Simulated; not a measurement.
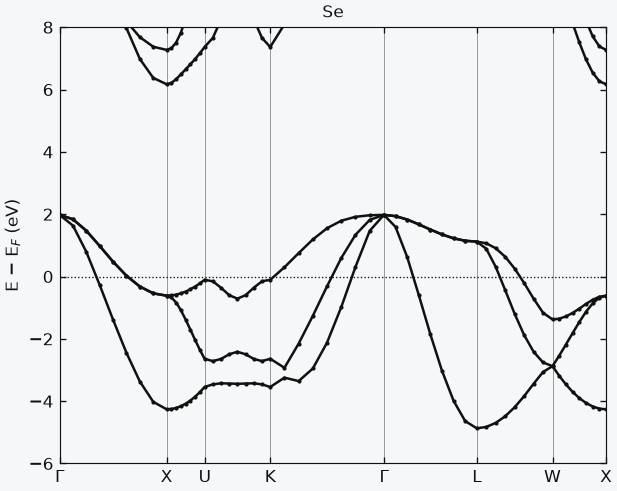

Band structure. Energies are counted from the Fermi level. The path runs straight from each named point to the next.

Question: Which Bravais lattice do the labels of the path belong to?

Answer: A face-centred cubic lattice: the path Γ–X–U–K–Γ–L–W–X runs through the special points of its Brillouin zone.

System: Se, space group Fm-3m, 1 atom in the cell.

Space group Fm-3m (No. 225). a = 4.734 Å, b = 4.734 Å, c = 4.734 Å, α = 90.00°, β = 90.00°, γ = 90.00°
```
atom  site  symmetry       x       y       z
  Se    4a      m-3m  0.0000  0.0000  0.0000
```

Computed with an electronic-structure code: DFT with r2SCAN, PAW plane waves, no spin polarisation, 12×12×12 k mesh.

Question: Is there a gap at the Fermi level?

Answer: A metal: 3 bands cross the Fermi level along this path.

Question: Which levels at L lie nearest to the Fermi level?

Answer: At L the nearest levels lie 4.87 eV below and 1.12 eV above the Fermi level.

The structure was built from a prototype or by substitution, so it need not be a known phase. The cell is at −10 GPa in this functional.

The run behind this took 5 s of wall time on one thread (processor not recorded). The program was a development build.
